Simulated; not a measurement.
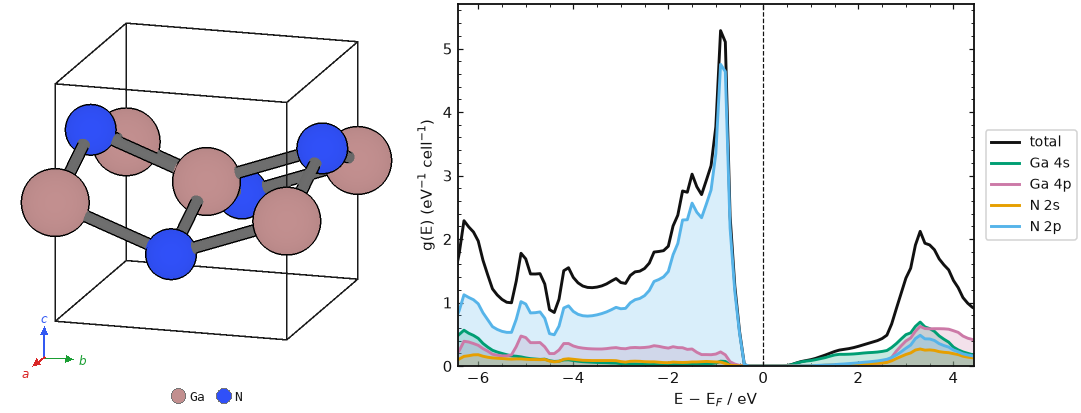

Density of states of GaN, space group P4/nmm, 4 atoms in the cell, beside the structure. DFT PBE, scalar-relativistic, plane waves, PAW, no spin polarisation, 8×8×8 k mesh, 420 eV cutoff, Gaussian smearing of 0.02 eV. Energies are counted from the Fermi level. The partial curves are projected on Löwdin-orthogonalised atomic shells.

There is a gap; over the k points computed it is 0.83 eV. By projected weight, the top eV of the valence band is N 2p almost alone. The tallest peak in the window is at −0.9 eV; by projected weight it is N 2p almost alone.

The structure is an invented one, so it need not be a known or stable phase.

Time and hardware: the PBE single point behind this needed 67 s (wall time) on one thread of Intel Xeon Platinum 8259CL (Skylake/Cascade Lake). Shared host; development build.
